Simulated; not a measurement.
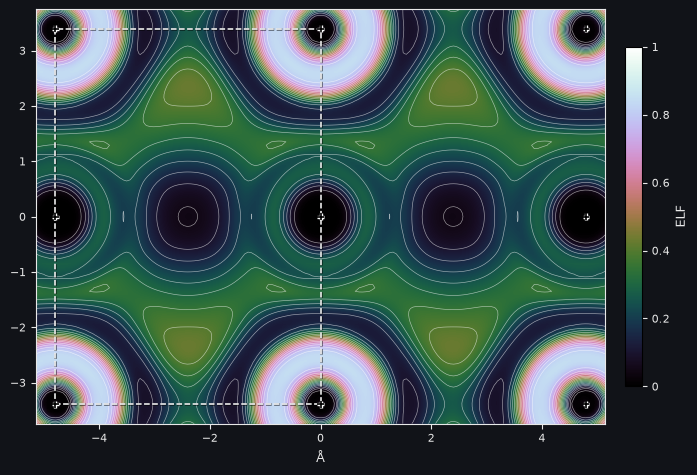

The ELF on a plane through atoms (crosses mark nuclei in the plane).

Computed with an electronic-structure code, DFT HSE06, scalar-relativistic, plane waves, PAW.

Candidates:
A. LaIn$_{3}$, a = 4.80 Å, b = 4.80 Å, c = 4.80 Å, α = 90.00°, β = 90.00°, γ = 90.00°. Space group Pm-3m; started from the AuCu3 prototype, which need not be the ambient phase.
B. VAs, a = 5.68 Å, b = 5.68 Å, c = 5.68 Å, α = 90.00°, β = 90.00°, γ = 90.00°. Space group F-43m; started from the zincblende prototype, which need not be the ambient phase; computed pressure about 3 GPa in this cell; spin-polarised.
C. ZrO$_{2}$, a = 5.12 Å, b = 5.12 Å, c = 5.12 Å, α = 90.00°, β = 90.00°, γ = 90.00°. Space group Fm-3m; started from the fluorite prototype; computed pressure about −7 GPa in this cell.

### Which candidate gave the map?

Candidate A: LaIn$_{3}$ on the (110) plane of the conventional cell, which holds La and In. La–In (3.39 Å): the ELF is about 0.15 at the midpoint; no shared electron pair shows on this line.

Cost: 3 timed runs behind this (HSE06 single point; inputs of 2 to 4 atoms) took 17 to 47 s of wall time each, on 2 threads of Arm Neoverse V1 or Arm Neoverse V2. The hosts were shared, so the times are rough. The program was a development build.
